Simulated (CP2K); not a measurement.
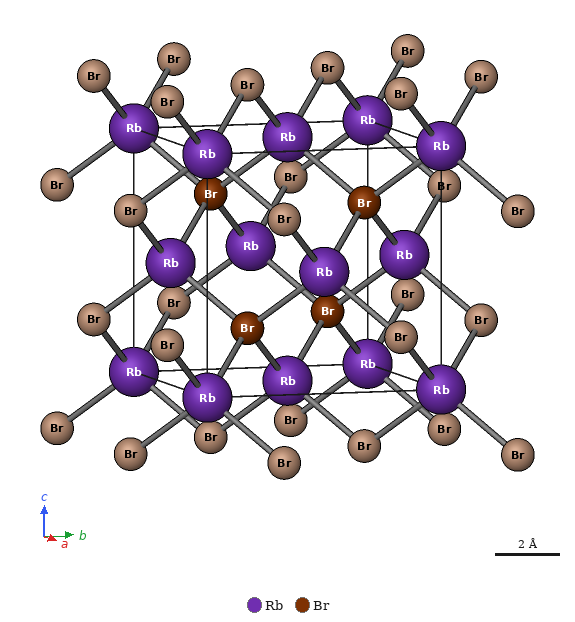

**Figure 1.** The structure as given in the input (ball-and-stick view of the cell 4 times as large as that of the calculation, set on its symmetry axes, seen slightly off an axis; neighbours outside the cell are drawn fainter). An atom can appear more than once, as a periodic image.

Run report: RbBr, single-point calculation

System: RbBr (2 atoms in the cell).
Method: with the settings of its input (CP2K 2026.2).

The structure was built on a prototype by a generator. Some settings of this run were made unusual or wrong on purpose. The geometry comes from this level: r2SCAN.

The input
```
&GLOBAL
 PROJECT run
 RUN_TYPE ENERGY_FORCE
 PRINT_LEVEL LOW
&END GLOBAL
&FORCE_EVAL
 METHOD QS
 STRESS_TENSOR ANALYTICAL
 &DFT
  BASIS_SET_FILE_NAME BASIS_MOLOPT
  POTENTIAL_FILE_NAME GTH_POTENTIALS
  &QS
   EXTRAPOLATION USE_GUESS
  &END QS
  &MGRID
   CUTOFF 350
   REL_CUTOFF 50
  &END MGRID
  &XC
   &XC_FUNCTIONAL PBE
   &END XC_FUNCTIONAL
  &END XC
  &KPOINTS
   SCHEME MONKHORST-PACK 1 1 1
   SYMMETRY F
   FULL_GRID F
  &END KPOINTS
  &SCF
   ADDED_MOS 8
   EPS_SCF 1e-6
   MAX_SCF 80
   &DIAGONALIZATION
   &END DIAGONALIZATION
   &MIXING
    METHOD BROYDEN_MIXING
    ALPHA 0.3
   &END MIXING
   &SMEAR
    METHOD FERMI_DIRAC
    ELECTRONIC_TEMPERATURE [K] 232
   &END SMEAR
   &PRINT
    &ITERATION_INFO
    &END ITERATION_INFO
   &END PRINT
  &END SCF
  &PRINT
   &BAND_STRUCTURE
    FILE_NAME bands.bs
    ADDED_MOS 6
    &KPOINT_SET
     UNITS B_VECTOR
     SPECIAL_POINT 0.00000000 0.00000000 0.00000000
     NPOINTS 0
    &END KPOINT_SET
    &KPOINT_SET
     UNITS B_VECTOR
     SPECIAL_POINT -0.50000000 -0.50000000 0.00000000
     NPOINTS 0
    &END KPOINT_SET
    &KPOINT_SET
     UNITS B_VECTOR
     SPECIAL_POINT -0.37500000 -0.37500000 0.25000000
     NPOINTS 0
    &END KPOINT_SET
    &KPOINT_SET
     UNITS B_VECTOR
     SPECIAL_POINT -0.37500000 0.00000000 0.37500000
     NPOINTS 0
    &END KPOINT_SET
    &KPOINT_SET
     UNITS B_VECTOR
     SPECIAL_POINT 0.00000000 0.00000000 0.50000000
     NPOINTS 0
    &END KPOINT_SET
    &KPOINT_SET
     UNITS B_VECTOR
     SPECIAL_POINT -0.50000000 -0.25000000 0.25000000
     NPOINTS 0
    &END KPOINT_SET
    &KPOINT_SET
     UNITS B_VECTOR
     SPECIAL_POINT 0.00000000 0.50000000 0.50000000
     NPOINTS 0
    &END KPOINT_SET
   &END BAND_STRUCTURE
  &END PRINT
 &END DFT
 &SUBSYS
  &CELL
   A 5.47229480 0.00000000 0.00000000
   B 2.73614740 4.73914632 0.00000000
   C 2.73614740 1.57971544 4.46811000
  &END CELL
  &COORD
   SCALED
   Rb 0.00000000 -0.00000000 -0.00000000
   Br 0.25000000 0.25000000 0.25000000
  &END COORD
  &KIND Rb
   BASIS_SET DZVP-MOLOPT-SR-GTH
   POTENTIAL GTH-PBE
  &END KIND
  &KIND Br
   BASIS_SET DZVP-MOLOPT-SR-GTH
   POTENTIAL GTH-PBE
  &END KIND
 &END SUBSYS
 &PRINT
  &STRESS_TENSOR
  &END STRESS_TENSOR
  &FORCES
  &END FORCES
 &END PRINT
&END FORCE_EVAL
```

Run as:
```bash
cp2k.psmp -i run.inp
```

What the program printed
```
3ks63f

 CP2K| version string:                                       CP2K version 2026.2
 CP2K|            -lib tblite libvori libbqb
 CP2K| Input file name                                                   run.inp

 GLOBAL| Force Environment number                                              1
 GLOBAL| Cholesky decomposition library                                ScaLAPACK
 GLOBAL| Direct generalized diagonalization requested                          F
 GLOBAL| Matrix multiplication library                                 ScaLAPACK

 GENERATE|  Preliminary Number of Bonds generated:                             0
 GENERATE|  Achieved consistency in connectivity generation.

 *******************************************************************************
 *******************************************************************************
 **                                                                           **
 **     #####                         ##              ##                      **
 **    ##   ##            ##          ##              ##                      **
 **   ##     ##                       ##            ######                    **
 **   ##     ##  ##   ##  ##   #####  ##  ##   ####   ##    #####    #####    **
 **   ##     ##  ##   ##  ##  ##      ## ##   ##      ##   ##   ##  ##   ##   **
 **   ##  ## ##  ##   ##  ##  ##      ####     ###    ##   ######   ######    **
 **    ##  ###   ##   ##  ##  ##      ## ##      ##   ##   ##       ##        **
 **     #######   #####   ##   #####  ##  ##  ####    ##    #####   ##        **
 **           ##                                                    ##        **
 **                                                                           **
 **                                                ... make the atoms dance   **
 **                                                                           **
 **                      J. Chem. Phys. 152, 194103 (2020)                    **
 **                                                                           **
 *******************************************************************************

 TOTAL NUMBERS AND MAXIMUM NUMBERS

  Total number of            - Atomic kinds:                                   2
                             - Atoms:                                          2
                             - Shell sets:                                     2
                             - Shells:                                        11
                             - Primitive Cartesian functions:                 11
                             - Cartesian basis functions:                     29
                             - Spherical basis functions:                     27

  Maximum angular momentum of- Orbital basis functions:                        2
                             - Local part of the GTH pseudopotential:          2
                             - Non-local part of the GTH pseudopotential:      4

 SCF PARAMETERS         Density guess:                                    ATOMIC
                        --------------------------------------------------------
                        max_scf:                                              80
                        max_scf_history:                                       0
                        max_diis:                                              4
                        --------------------------------------------------------
                        eps_scf:                                        1.00E-06
                        eps_scf_history:                                0.00E+00
                        eps_diis:                                       1.00E-01
                        eps_eigval:                                     1.00E-05
                        --------------------------------------------------------
                        level_shift [a.u.]:                             0.000000
                        added MOs                                         8    0
                        --------------------------------------------------------
                        Mixing method:                            BROYDEN_MIXING
                                                charge density mixing in g-space
                        --------------------------------------------------------
                        Smear method:                                FERMI_DIRAC
                        Electronic temperature [K]:                        232.0
                        Electronic temperature [a.u.]:                  7.35E-04
                        Accuracy threshold:                             1.00E-10
                        --------------------------------------------------------
                        No outer SCF

 Extrapolation method: initial_guess

 Number of electrons:                                                         16
 Number of occupied orbitals:                                                  8
 Number of molecular orbitals:                                                16

 Number of orbital functions:                                                 27
 Number of independent orbital functions:                                     27

 SCF WAVEFUNCTION OPTIMIZATION

  ------------------------------------------------------------------------------
     1 NoMix/Diag. 0.30E+00    0.2     2.02147067       -37.5705123822 -3.76E+01
     2 Broy./Diag. 0.30E+00    0.4     0.08377588       -37.1673453096  4.03E-01
     3 Broy./Diag. 0.30E+00    0.4     0.12331196       -37.4778223922 -3.10E-01
     4 Broy./Diag. 0.30E+00    0.4     0.01516094       -37.6111264665 -1.33E-01
     5 Broy./Diag. 0.30E+00    0.4     0.01764183       -37.5978527068  1.33E-02
     6 Broy./Diag. 0.30E+00    0.4     0.00246949       -37.6316904122 -3.38E-02
     7 Broy./Diag. 0.30E+00    0.4     0.00119005       -37.6305621771  1.13E-03
     8 Broy./Diag. 0.30E+00    0.4     0.00008012       -37.6326044599 -2.04E-03
     9 Broy./Diag. 0.30E+00    0.4     0.00003820       -37.6321264050  4.78E-04
    10 Broy./Diag. 0.30E+00    0.4     0.00001355       -37.6321075046  1.89E-05
    11 Broy./Diag. 0.30E+00    0.4     0.00000299       -37.6321301834 -2.27E-05
    12 Broy./Diag. 0.30E+00    0.4     0.00000021       -37.6321326147 -2.43E-06

  *** SCF run converged in    12 steps ***

  Electronic density on regular grids:        -16.0000000001       -0.0000000001
  Core density on regular grids:               15.9999999979       -0.0000000021
  Total charge density on r-space grids:       -0.0000000021
  Total charge density g-space grids:          -0.0000000021

  Overlap energy of the core charge distribution:               0.00000000000000
  Self energy of the core charge distribution:                -74.27728578503218
  Core Hamiltonian energy:                                     16.60556102420431
  Hartree energy:                                              26.46699511818637
  Exchange-correlation energy:                                 -6.42740297206045
  Electronic entropic energy:                                  -0.00000000000000
  Fermi energy:                                                -0.03792419924188

  Total energy:                                               -37.63213261470196
  Total energy (extrapolated to T->0):                        -37.63213261470196

 KPOINTS| Band Structure Calculation
 KPOINTS| Number of k-point sets                                               7
 KPOINTS| Number of added MOs/bands                                            6
 KPOINTS| Number of k-points in set    1                                       1
 KPOINTS| In units of b-vector [2pi/Bohr]
 KPOINTS| Special point     1 not specifi     0.000000     0.000000     0.000000
 KPOINTS| Time for k-point line                                            0.002
 KPOINTS| Number of k-points in set    2                                       1
 KPOINTS| In units of b-vector [2pi/Bohr]
 KPOINTS| Special point     1 not specifi    -0.500000    -0.500000     0.000000
 KPOINTS| Time for k-point line                                            0.002
 KPOINTS| Number of k-points in set    3                                       1
 KPOINTS| In units of b-vector [2pi/Bohr]
 KPOINTS| Special point     1 not specifi    -0.375000    -0.375000     0.250000
 KPOINTS| Time for k-point line                                            0.002
 KPOINTS| Number of k-points in set    4                                       1
 KPOINTS| In units of b-vector [2pi/Bohr]
 KPOINTS| Special point     1 not specifi    -0.375000     0.000000     0.375000
 KPOINTS| Time for k-point line                                            0.002
 KPOINTS| Number of k-points in set    5                                       1
 KPOINTS| In units of b-vector [2pi/Bohr]
 KPOINTS| Special point     1 not specifi     0.000000     0.000000     0.500000
 KPOINTS| Time for k-point line                                            0.002
 KPOINTS| Number of k-points in set    6                                       1
 KPOINTS| In units of b-vector [2pi/Bohr]
 KPOINTS| Special point     1 not specifi    -0.500000    -0.250000     0.250000
 KPOINTS| Time for k-point line                                            0.002
 KPOINTS| Number of k-points in set    7                                       1
 KPOINTS| In units of b-vector [2pi/Bohr]
 KPOINTS| Special point     1 not specifi     0.000000     0.500000     0.500000
 KPOINTS| Time for k-point line                                            0.002

 ENERGY| Total FORCE_EVAL ( QS ) energy [hartree]            -37.632132053860232

 FORCES| Atomic forces [hartree/bohr]
 FORCES|   Atom     x               y               z               |f|
 FORCES|      1  3.53206065E-08  1.99128465E-07  4.84450420E-08   2.07958200E-07
 FORCES|      2  8.03151031E-10 -1.78402965E-07 -3.37480407E-08   1.81568701E-07
 FORCES| Sum     3.61237575E-08  2.07254995E-08  1.46970013E-08
 FORCES| Total atomic force                                       4.41641714E-08

 STRESS| Analytical stress tensor [bar]
 STRESS|                        x                   y                   z
 STRESS|      x       -1.81013842911E+03   1.08937914578E+00   7.70307374334E-01
 STRESS|      y        1.08937914578E+00  -1.81113161575E+03   2.84986897487E-01
 STRESS|      z        7.70307374334E-01   2.84986897487E-01  -1.81187831029E+03
 STRESS| 1/3 Trace                                            -1.81104945172E+03
 STRESS| Determinant                                          -5.94005655555E+09

 STRESS| Eigenvectors and eigenvalues of the analytical stress tensor [bar]
 STRESS|                        1                   2                   3
 STRESS| Eigenvalues  -1.81219724772E+03  -1.81175427221E+03  -1.80919683522E+03
 STRESS|      x          -0.441141490738     -0.373985422127      0.815799662409
 STRESS|      y           0.218166076106      0.837072527046      0.501710222840
 STRESS|      z           0.870515794450     -0.399305006858      0.287676490370
```

Outcome

```tsv
quantity	value
outcome	converged
space group (tolerance 0.01 Å)	F-43m (216)
electrons treated	16
free energy	−1024.0225 eV
band gap	3.99 eV
pressure	−0.18 GPa
largest force (length of the vector)	under 0.001 eV/Å
hardware	2 threads of Arm Neoverse V2, 24 GiB of memory available, shared host
wall time	5.9 s (CPU time 11 s)
peak memory	0.3 GiB
```

What went wrong

Some settings of this run were drawn to be unusual or wrong. It converged; results that depend on the unusual settings are not reference values.
